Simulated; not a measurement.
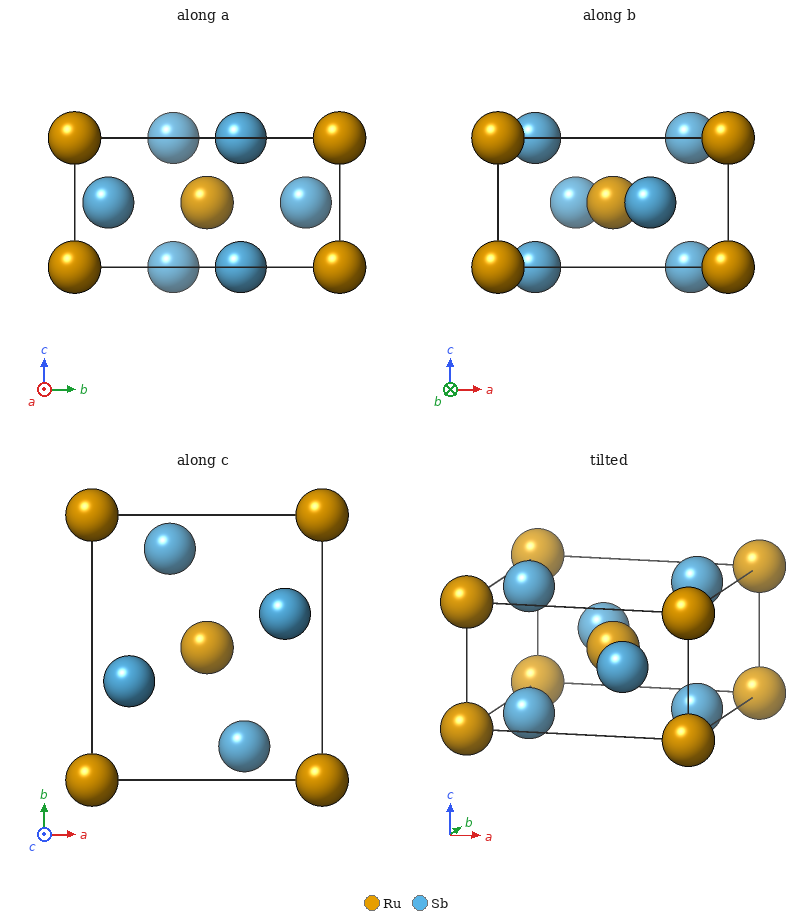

An orthographic spheres-only view of the structure, along the a axis, along the b axis, along the c axis and slightly off an axis. The frame is the conventional unit cell; atoms at its boundary are shown with their periodic copies.

Lattice parameters: a = 5.763 Å, b = 6.636 Å, c = 3.233 Å, α = 90.00°, β = 90.00°, γ = 90.00°. Put a along x and b in the xy plane.

Question: Transcribe the picture into a POSCAR file, with free fractional coordinates to two decimals.

Answer:
```
Ru Sb
1.0
     5.763    0.000    0.000
     0.000    6.636    0.000
     0.000    0.000    3.233
Ru Sb
2 4
Direct
  0.00 0.00 0.00
  0.50 0.50 0.50
  0.16 0.37 0.00
  0.84 0.63 0.00
  0.66 0.13 0.50
  0.34 0.87 0.50
```

The structure is a generated cell, made by putting these elements into a known structure type (the compound may or may not exist in this form); no relaxation was done. It was run through an electronic-structure code as a DFT input.

At this level of theory the cell isn't at rest (compressed, at 11 GPa and force components up to 2.9 eV/Å), so its distances can differ from those at equilibrium, the more so the softer the solid.

Cost: the run behind this (6 atoms in its input) took 88 s of wall time on one thread (processor not recorded). The program was a development build.
